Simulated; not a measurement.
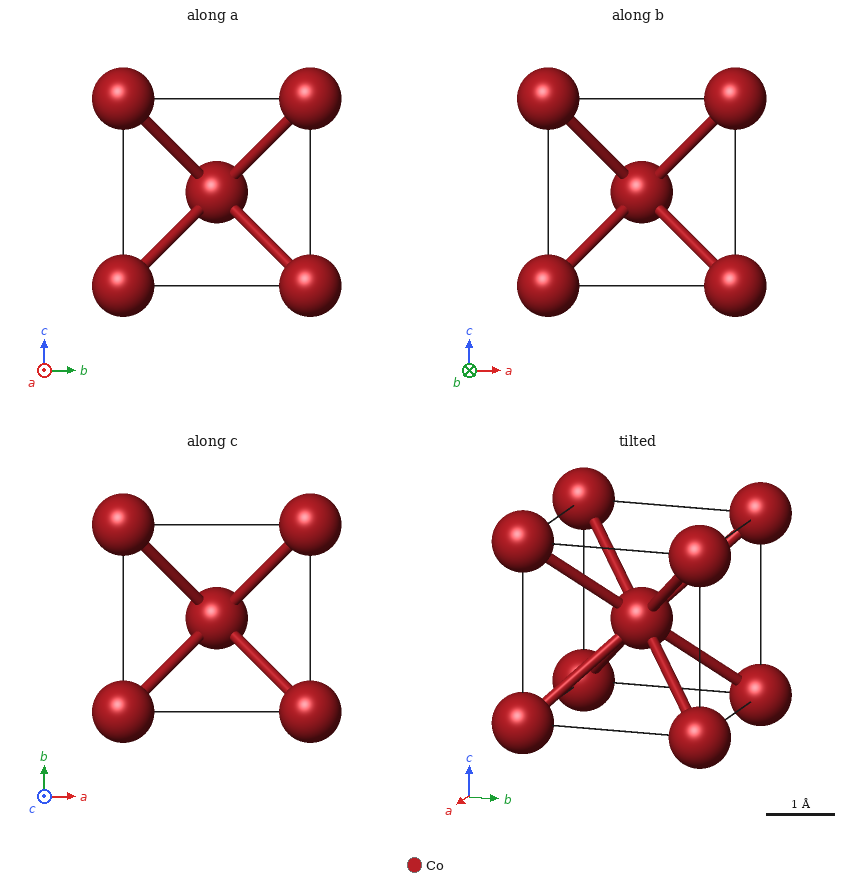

An orthographic ball-and-stick view of the structure, along the a axis, along the b axis, along the c axis and slightly off an axis. The conventional unit cell is outlined; an atom on or near a face, edge or corner is repeated at each equivalent position.

Lattice parameters: a = 2.7923 Å, b = 2.7923 Å, c = 2.7923 Å, α = 90.000°, β = 90.000°, γ = 90.000°.

Q: Write the structure as a CIF in P1 with every atom of the cell.

A:
```cif
data_structure
_symmetry_space_group_name_H-M 'P 1'
_symmetry_Int_Tables_number 1
_cell_length_a 2.7923
_cell_length_b 2.7923
_cell_length_c 2.7923
_cell_angle_alpha 90.000
_cell_angle_beta 90.000
_cell_angle_gamma 90.000
_cell_volume 21.77
loop_
_atom_site_label
_atom_site_type_symbol
_atom_site_fract_x
_atom_site_fract_y
_atom_site_fract_z
_atom_site_occupancy
Co1 Co 0.0000 0.0000 0.0000 1
Co2 Co 0.5000 0.5000 0.5000 1
```

The initial geometry was a structure type filled with this element by a generator (whether the element takes this form wasn't checked). Earlier steps of the study may have refined or changed the cell and positions. The program was used for an electronic-structure calculation on it.

Run time: the run behind this (2 atoms in its input) took 52 s on 2 threads of Intel Xeon Platinum 8559C (Emerald Rapids). Launch command: `dft run input.yaml --threads 2 --pin off --max-ram 5120MiB --backend cpu --events-out ev --progress --plain --runs-dir out`. The host was shared, so the time is rough. The program was a development build.
